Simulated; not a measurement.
PtSe

Input

```
crystal:
  lattice:
    - [0.0, 2.6058892385, 2.6058892385]
    - [2.6058892385, 0.0, 2.6058892385]
    - [2.6058892385, 2.6058892385, 0.0]
  atoms:
    - { symbol: Pt, position: [0.5, 0.5, 0.5], spin: 0.05 }
    - { symbol: Se, position: [0.0095936541, 0.0095936541, -0.0095936541] }
basis:
  ecutwfc: 420
  ecutrho_ratio: 4
kpoints:
  mp_grid: { grid: [10, 10, 10] }
hamiltonian:
  xc: pbesol
scf:
  occupations: { method: gaussian, width: 0.05 }
  lower_state_search: "off"
output:
  forces: true
  stress: true
  eigenvalues: true
  populations: true
  write_density: true
  write_potential: true
  elf: true
  volumetric_format: npy
magnetization:
  spin_polarized: true
checkpoint:
  read: start.run
  write: ck
  compress: false
  write_wavefunctions: false
  write_every: 100000
```

Launched as:

```sh
dft run input.yaml --threads 4 --pin off --max-ram 4096MiB --backend cpu --events-out ev --progress --plain --runs-dir out
```

Below, planes, directions and counts refer to the conventional cell (a = 3.69 Å, b = 3.69 Å, c = 5.21 Å, α = 90.00°, β = 90.00°, γ = 90.00°).

Space group I4mm; started from the rocksalt prototype, which need not be the ambient phase; changed on purpose from its base cell (atom 2 (Se) moved 0.05 A along z); the program warned that a starting moment wasn't kept; spin-polarised, but the moments vanished.

Computed with DFT PBEsol, scalar-relativistic, plane waves, PAW.

Core electrons are frozen (PAW), and the valence fields are smoothed inside the atomic spheres.

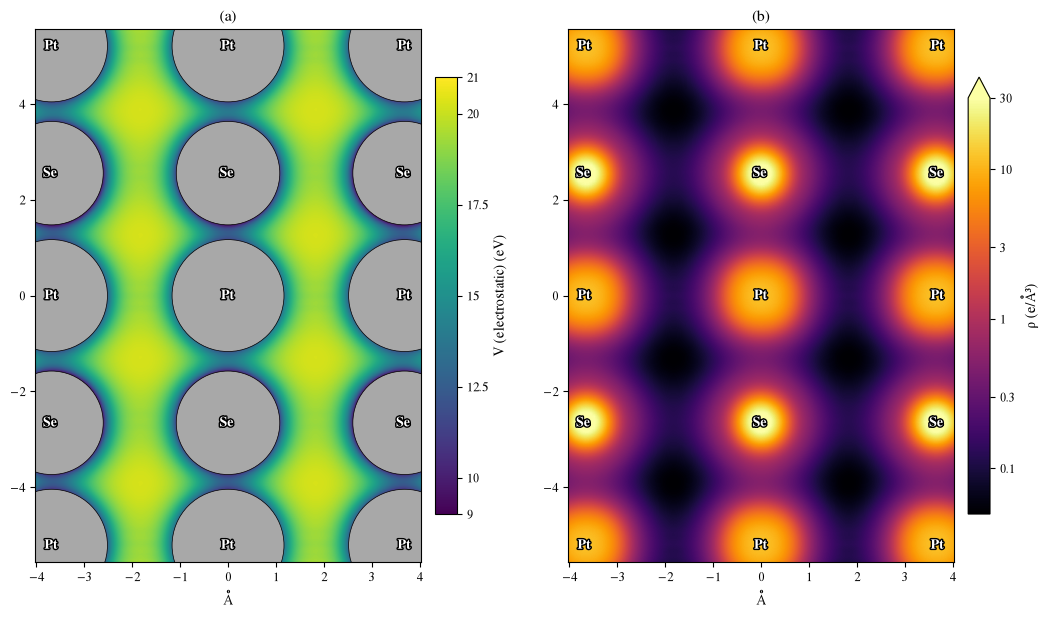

Figure 1. (a) electrostatic potential (local pseudopotential plus Hartree) felt by an electron; (b) valence charge density (pseudo) on the (100) plane of the conventional cell. Grey discs cover the atomic cores in the potential map.

Interpret the plot.

Atoms in the plane: Pt and Se. Pt–Se (2.56 Å): the density is about 0.51 e/Å³ at the midpoint. Pt–Se (2.66 Å): the density is about 0.42 e/Å³ at the midpoint. Between the atoms the lowest density in this plane is 0.05 e/Å³. Outside the cores the potential energy rises away from the atoms and is highest about 2.2 Å from the nearest atoms; its zero is arbitrary.

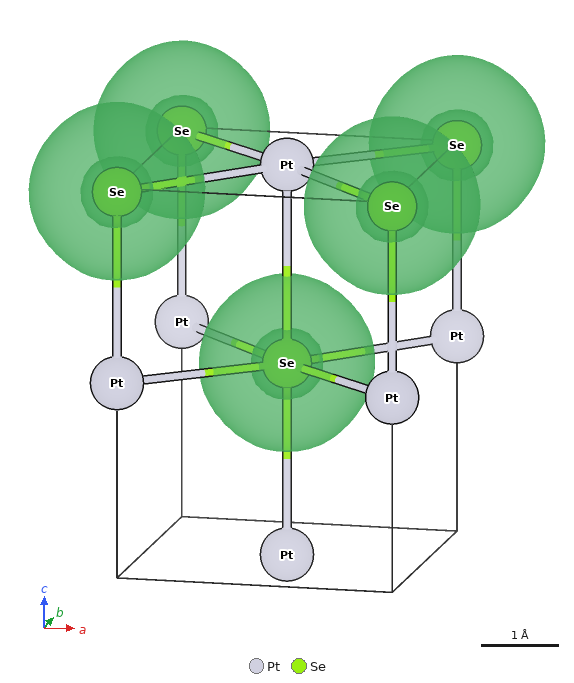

Figure 2. Isosurface of the ELF at 0.55 (green), seen slightly off an axis. Only the valence region is drawn (cores and ρ < 0.01 e/Å³ removed). Sticks mark near contacts.

What do the ELF domains correspond to?

The ELF exceeds this value in two regions wrapped around Se (the valence shell of each), counted in one cell of 4 atoms. Regions shared between cells count once. Along the contacts the grid gives the following. Pt–Se (2.56 Å): the ELF is about 0.40 at the midpoint. Pt–Se (2.61 Å): the ELF is about 0.40 at the midpoint and 0.25 at its lowest between the atoms.

Metal or insulator at this level of theory?

It has no gap at the Fermi level in this calculation; for some compounds with open d or f shells that is a failure of the functional, or of the magnetic order tried, and not a property.

Time and hardware: the PBEsol single point behind this (2 atoms in its input) took 8.7 s on 4 threads (processor not recorded). The program was a development build.
